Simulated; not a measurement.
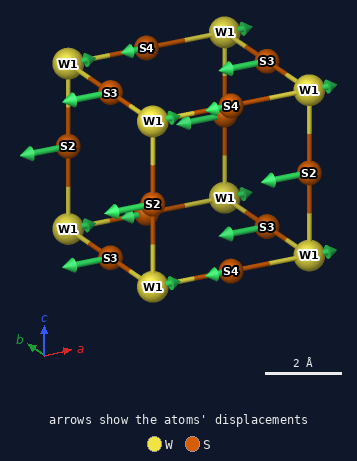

Normal modes of a crystal of WS3 (a generated structure), space group Pm-3m (No. 221), at the zone centre. The optical levels lie at 71 (×3), 117 (×3), 360 (×3) cm⁻¹. One mode is drawn. The green arrows are the displacements of the atoms (eigenvector over the root of the mass), of arbitrary overall length and sign. A ball-and-stick model of the cell of the calculation, seen from a free direction.

The calculation used DFT PBE, scalar-relativistic, plane waves, PAW. Settings: plane-wave cutoff 420 eV; k-point mesh 10 × 10 × 10; occupations fermi dirac; smearing width 0.15 eV; no spin polarisation.

The frequencies depend somewhat on the k-mesh and the smearing.

**Which of these frequencies is the drawn mode's?**

The level at 71 cm⁻¹. This is the T₁u mode (triply degenerate; one member of the set is drawn), the lowest optical level, infrared-active by symmetry. All motion is along a; the kinetic energy is shared as S 68 %, W 32 %. In this calculation the crystal has no gap, so free carriers would screen its infrared response.

The PBE phonon run behind this took 2.6 min (wall time) on 4 threads of virtual AMD Turin (Zen 5), with a peak memory of 1.5 GiB. The command was `dft run input.yaml --threads 4 --pin off --max-ram 12288MiB --backend cpu --events-out ev --progress --plain --runs-dir out`. The host was shared, and the program was a development build.
